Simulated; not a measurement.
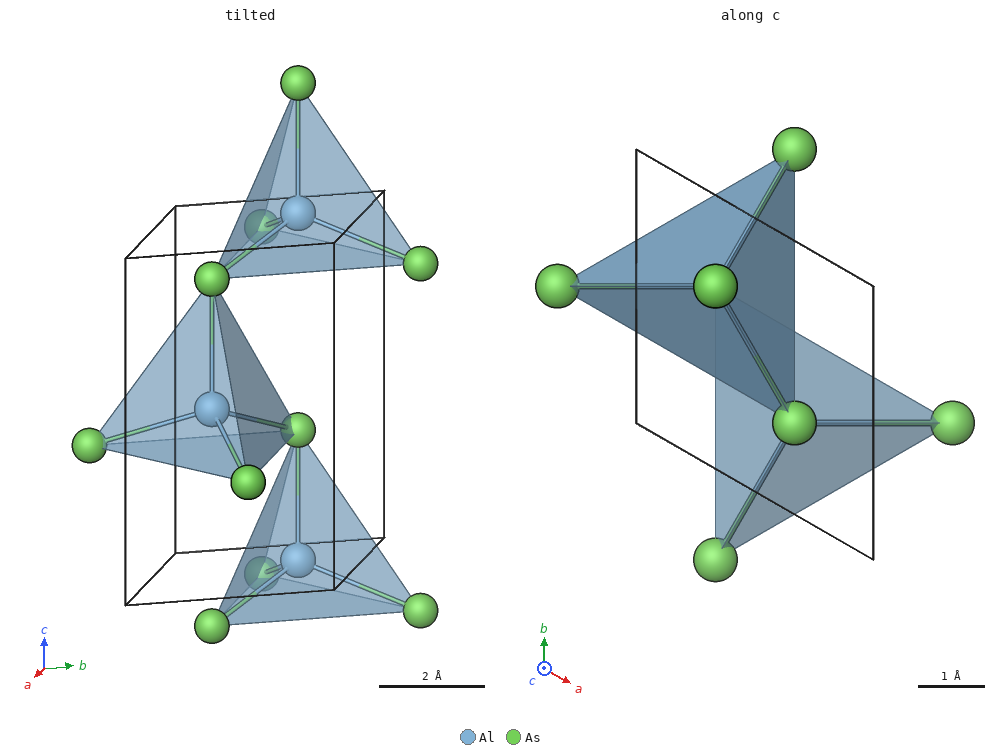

This polyhedral model is shown slightly off an axis and along the c axis. The frame is the simulation cell; atoms at its boundary are shown with their periodic copies. Some neighbours outside the box are added.

Input deck:
```yaml
crystal:
  lattice:
    - [4.1672592176, 0.0, 0.0]
    - [-2.0836296088, 3.6089523466, 0.0]
    - [0.0, 0.0, 6.8475035297]
  atoms:
    - { symbol: Al, position: [0.3333333333, 0.6666666667, 4.72598e-05] }
    - { symbol: Al, position: [0.6666666667, 0.3333333333, 0.5000472598] }
    - { symbol: As, position: [0.3333333333, 0.6666666667, 0.3749527402] }
    - { symbol: As, position: [0.6666666667, 0.3333333333, 0.8749527402] }
kpoints:
  mp_grid: { grid: [12, 12, 4] }
  band_path:
    path:
      - [0.0, 0.0, 0.0]
      - [0.5, 0.0, 0.0]
      - [0.3333333333, 0.3333333333, 0.0]
      - [0.0, 0.0, 0.5]
      - [0.5, 0.0, 0.5]
      - [0.3333333333, 0.3333333333, 0.5]
      - [0.5, 0.0, 0.35]
    npoints: 1
hamiltonian:
  xc: pbe
scf:
  occupations: { method: fermi_dirac, width: 0.02 }
  n_extra_bands: 5
output:
  forces: true
  stress: true
  eigenvalues: true
```

The calculation used an electronic-structure code, DFT, PBE, plane waves, PAW, with a cutoff energy of 420 eV, a 12×12×4 grid in reciprocal space, Fermi-Dirac smearing of 0.02 eV, no spin polarisation.

**What is the electronic character?**

A semiconductor at this level, with a gap of 1.10 eV, direct.

**State the hydrostatic pressure.**

The computed pressure is -5.0 GPa (stretched: it would shrink).

It goes back to a structure type filled with these elements by a generator (whether the compound takes this form wasn't checked). The cell was then strained or its atoms displaced on purpose. The program was used for an electronic-structure calculation on it.

At this level of theory the cell isn't at rest (stretched, at -5 GPa), so its distances can differ from those at equilibrium, the more so the softer the solid.

The PBE single point behind this (4 atoms in its input) took 8.3 s (wall time) on 2 threads (processor not recorded). The program was a development build.
